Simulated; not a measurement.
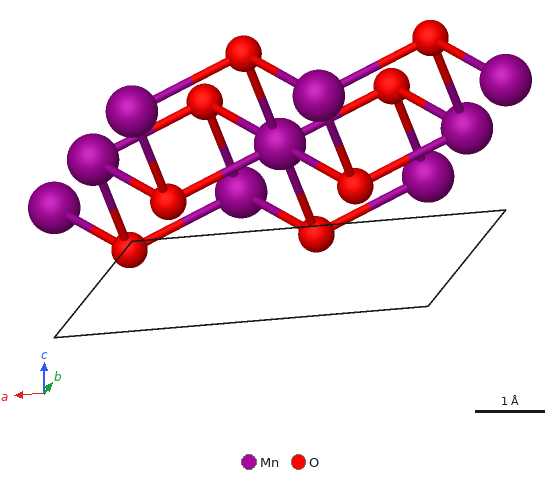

Phonons of a free-standing layer of MnO₂ (a generated structure), at the zone centre. Style: ball-and-stick. Shown: the 2 × 2 repeat of the cell, outlined in the plane, without the vacuum, from a free direction.

Method: DFT PBE, scalar-relativistic, plane waves, PAW. Settings: plane-wave cutoff 420 eV; k-point mesh 12 × 12 × 1; occupations gaussian; smearing width 0.02 eV; collinear spin.

Frequencies are those without the non-analytic (LO–TO) term.

### List the optical modes.

The calculation's cell holds 3 atoms, so there are 6 optical modes, in 4 levels. The optical modes span E_u + E_g + A₁g + A₂u. No level is unstable.

```json
{"level": "1", "symmetry": "E_u", "frequency (cm⁻¹)": "404", "activity": "infrared-active"}
{"level": "2", "symmetry": "E_g", "frequency (cm⁻¹)": "494", "activity": "Raman-active"}
{"level": "3", "symmetry": "A₁g", "frequency (cm⁻¹)": "565", "activity": "Raman-active"}
{"level": "4", "symmetry": "A₂u", "frequency (cm⁻¹)": "610", "activity": "infrared-active"}
```

The modes drawn as arrows (one member of each degenerate set):

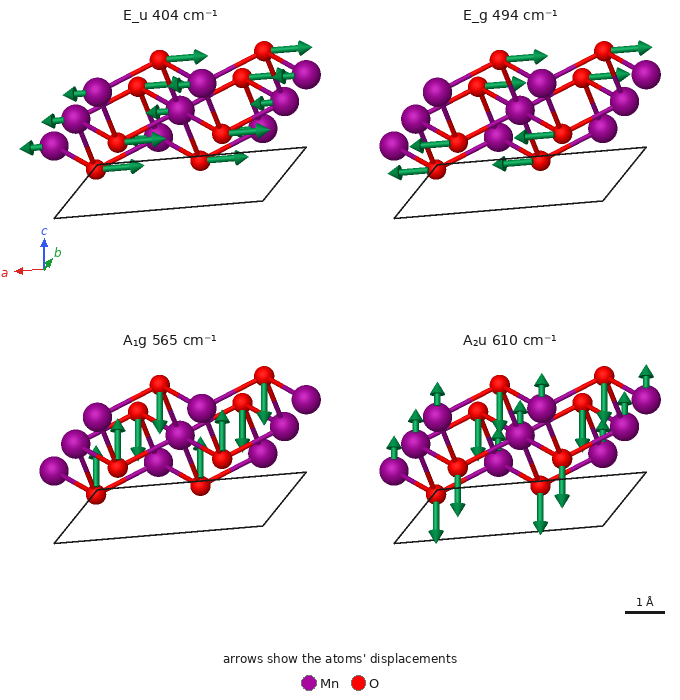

Cost: the PBE phonon run behind this took 3.1 min of wall time on one thread of Arm Neoverse V1, with a peak memory of 1.1 GiB. Launch command: `dft run input.yaml --threads 1 --pin off --max-ram 2048MiB --backend cpu --events-out ev --progress --plain --runs-dir out`. The host was shared, and the program was a development build.
